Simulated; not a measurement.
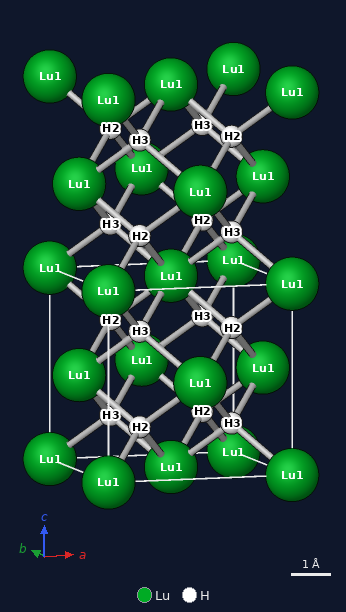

Reference structure: crystalline LuH$_{2}$ (built on the fluorite type). The picture is a ball-and-stick view of the conventional cell (4 times the calculation's cell), repeated 1 × 1 × 2 with one cell outlined, seen slightly off an axis. Lengths and directions refer to the drawn axes.

Level of theory: DFT PBE, scalar-relativistic, plane waves, PAW. Settings: plane-wave cutoff 420 eV; k-point mesh 12 × 12 × 12; occupations gaussian; smearing width 0.05 eV; no spin polarisation.

Now this is done to it. All lengths are scaled by +3.2 % (volume +10.0 %), the atoms keeping their fractional coordinates. No relaxation follows.

### What does the calculation give for the changed structure?

Energy change: +25.8 meV per atom. Pressure: 0.0 GPa before, −7.3 GPa after. All forces vanish by symmetry. Among the bonded contacts that change: H–Lu 2.174 → 2.244 Å. The space group stays Fm-3m (No. 225).

Drawn alike, the variant:

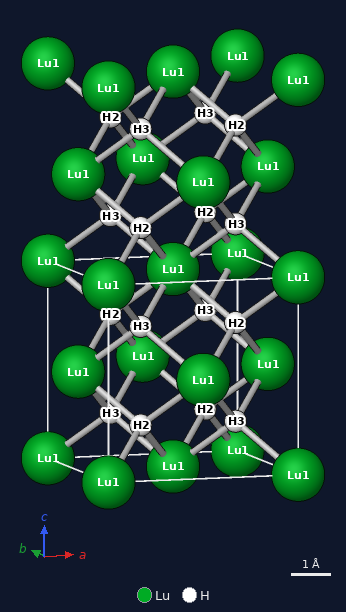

Cost: of two timed runs behind this (PBE single point; inputs of 3 atoms), the shorter needed 1.3 s of wall time and the longer 1.4 s, on 2 threads of Arm Neoverse V2. The hosts were shared with other jobs. The program was a development build.
